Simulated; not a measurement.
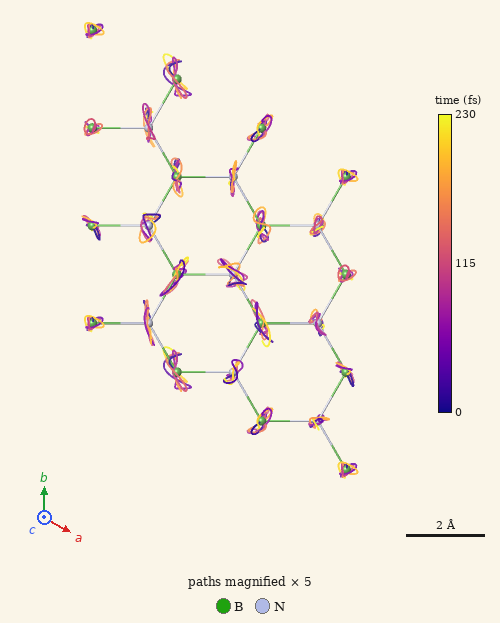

First-principles dynamics of a slab of hBN monolayer (18 atoms in the cell), 230 fs long. Lines trace each atom's path, coloured by time; spheres stand at the starting positions. The excursions are magnified 5 times. Seen along the c axis in the simulation cell, with the vacuum cut short.

All numbers below come from an electronic-structure code, DFT LDA, scalar-relativistic, plane waves, PAW. Run with plane-wave cutoff 420 eV; k-point mesh 2 × 2 × 1; Fermi-Dirac smearing 0.05 eV; low-accuracy preset; constant energy (NVE); velocities drawn for 600 K; time step 1 fs.

Question: Describe the motion.

Answer: Root-mean-square distances from the starting positions over the second half, with the common drift of all atoms taken out: N 0.07 Å, B 0.07 Å. That is small against the typical shortest distance between atoms in the first frame, about 1.4 Å: the atoms vibrate about their sites and the arrangement holds. Over the second half the temperature averages 292 K (spread ±90 K). The first frame carries almost no forces, so kinetic energy first flows into potential energy: the temperature drops from 600 to 164 K within 10 fs, and without a thermostat its mean stays below the start. The potential energy in the second half lies on average 37.8 meV per atom above the first frame.

Limits of the set-up: the program's low-accuracy preset was used.

The run took 10 min on 1 thread of Arm Neoverse V2, with other jobs on the host, peak memory 0.63 GiB.
